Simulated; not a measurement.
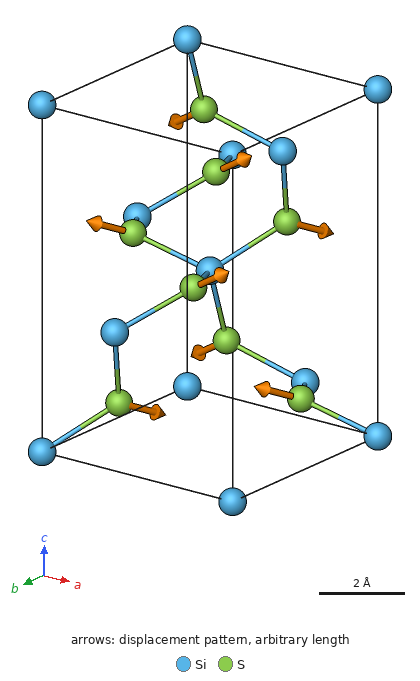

One vibrational mode of a crystal of SiS2 (a generated structure) at the zone centre. The orange arrows are the displacements of the atoms (eigenvector over the root of the mass), of arbitrary overall length and sign. A ball-and-stick model of the conventional cell (2 times the calculation's cell), seen from a free direction. Lengths and directions refer to the drawn axes.

The calculation used DFT PBE, scalar-relativistic, plane waves, PAW.

Input file:
```yaml
crystal:
  lattice:
    - [-2.8265738495, 2.8265738495, 4.3573490233]
    - [2.8265738495, -2.8265738495, 4.3573490233]
    - [2.8265738495, 2.8265738495, -4.3573490233]
  atoms:
    - { symbol: Si, position: [0.75, 0.25, 0.5] }
    - { symbol: Si, position: [0.0, 0.0, 0.0] }
    - { symbol: S, position: [0.6614030867, 0.625, 0.5364030867] }
    - { symbol: S, position: [0.0885969133, 0.125, 0.4635969133] }
    - { symbol: S, position: [0.875, 0.3385969133, 0.9635969133] }
    - { symbol: S, position: [0.375, 0.9114030867, 0.0364030867] }
basis:
  ecutwfc: 420
kpoints:
  mp_grid: { grid: [6, 6, 6] }
hamiltonian:
  xc: pbe
scf:
  occupations: { method: fixed }
output:
  eigenvalues: true
phonons:
  method: dfpt
  dielectric: true
  rigid_motions: translations
  eigenvectors: true
  qmesh: [2, 2, 2]
  temperatures: { t_max: 1000, t_step: 100 }
  qpath:
    path:
      - [[0.0, 0.0, 0.0], [0.0, 0.0, 0.5], [0.25, 0.25, 0.25], [0.0, 0.5, 0.0], [0.0, 0.0, 0.0], [0.5, 0.5, -0.5], [0.35520006, 0.64479994, -0.35520006]]
      - [[-0.35520006, 0.35520006, 0.35520006], [0.0, 0.0, 0.0]]
      - [[0.0, 0.0, 0.5], [-0.21040012, 0.21040012, 0.5]]
      - [[0.5, 0.5, -0.21040012], [0.5, 0.5, -0.5]]
    npoints: 8
```

Command:
```bash
dft run input.yaml --threads 1 --pin off --max-ram 2560MiB --backend cpu --events-out ev --progress --plain --runs-dir out
```

Frequencies are those without the non-analytic (LO–TO) term.

What mode is this, and where does it lie in the spectrum?

This is the A₁ mode at 298 cm⁻¹, optical level 6 of 11, counted from below, Raman-active by symmetry. The Si atoms stay at rest; atoms of one kind move against one another, with no net shift of their sublattice.

The PBE phonon run behind this needed 13 min on one thread of Arm Neoverse V2, with a peak memory of 1.6 GiB. The host was shared, so the time is rough. The program was a development build.
